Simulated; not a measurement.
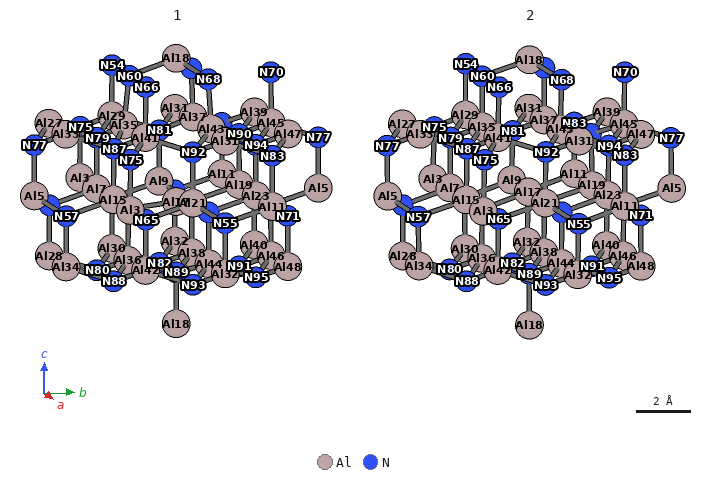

Two geometries of a defect cell of composition Al$_{48}$N$_{47}$ (cell charge +2), drawn at one scale. One is the start of a relaxation, the other its converged end. A ball-and-stick model of the atoms within 5.8 Å of the atom that moves most (axes of the cell of the calculation (origin shifted)), seen slightly off an axis.

Computed with an electronic-structure code, DFT, PBEsol, PAW, plane waves. Settings: plane-wave cutoff 420 eV; k-point mesh 1 × 1 × 1; mesh shifted by (0.25, 0.25, 0.25); collinear spin; atoms relaxed in a fixed cell; force threshold 0.03 eV/Å; at most 80 steps.

Q: Which geometry has the lower energy?

A: Structure 1 is the relaxed one. An Al atom moves most: 0.36 Å roughly along −c. Largest moves by element: Al 0.36 Å, N 0.06 Å. The cell doesn't change. Among the contacts that change: Al–N 1.953 → 1.839 Å, Al–N 1.963 → 1.857 Å, Al–N 1.790 → 1.889 Å, Al–N 1.928 → 1.830 Å. Bond angles that change, for instance: Al–N–Al 109.7° → 97.7°, Al–N–Al 108.9° → 97.7°, Al–N–Al 107.7° → 97.7°. Over 5 accepted moves (7 points after the start) the energy falls by 2.140 eV per cell of the calculation. The largest force component goes from 1.6 to 0.014 eV/Å. The line search rejected the trial steps at points 2, 6 of the run, counted from 0.

Limits of the set-up: the cell is charged, on a uniform background, and energies carry no finite-size correction.

A run of the PBEsol relaxation behind this (95 atoms in its input) needed 14 s (wall time) on one NVIDIA GB300 GPU, with 8 threads of Arm Neoverse V2. Command: `dft run in.yaml --threads 8 --pin off --max-ram 118750MiB --runs-dir r --events-out ev --progress --plain --backend cuda --devices 0,`. The host was shared with other jobs. The program was a development build.
